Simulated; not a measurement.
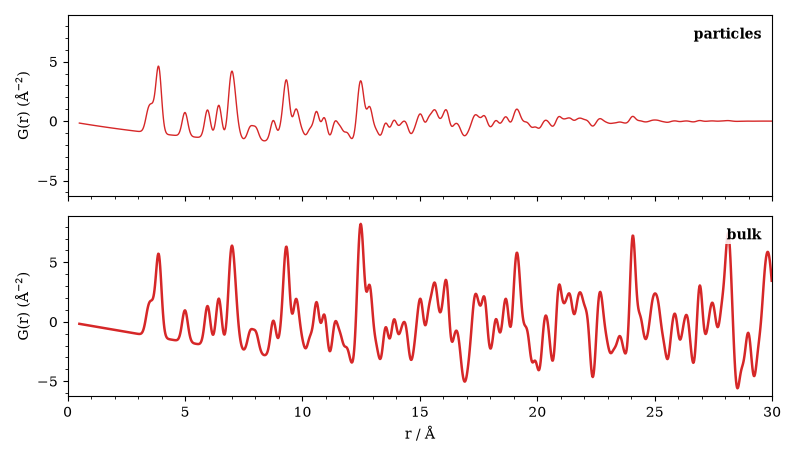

The curve is a calculated X-ray PDF: distances of the static structure, each pair weighted by the product of the atomic numbers (X-ray weights at Q = 0), broadened by Gaussians with σ = 0.12 Å, for spherical particles of La with the bulk structure: the bulk G(r) is multiplied by the envelope of a sphere of diameter D, 1 − 3r/2D + r³/2D³, with no surface relaxation. The number density is 0.027 atoms per Å³. It is based on the geometry relaxed with DFT, PBE, plane waves (420 eV) with PAW, scalar-relativistic; the starting structure was generated, so it need not be a known form of this composition.

**Estimate the particle diameter.**

About 30 Å (3.0 nm): the signal is half of the bulk amplitude at r ≈ 10.4 Å and vanishes at r = D, fading from view somewhat earlier.

**Roughly how many atoms does one particle hold?**

About 380 (number density 0.027 Å⁻³ times πD³/6).

A run of the PBE relaxation behind this (3 atoms in its input) took 30 s of wall time on 2 threads of Arm Neoverse V2, with a peak memory of 0.45 GiB. The host was shared, and the program was a development build.
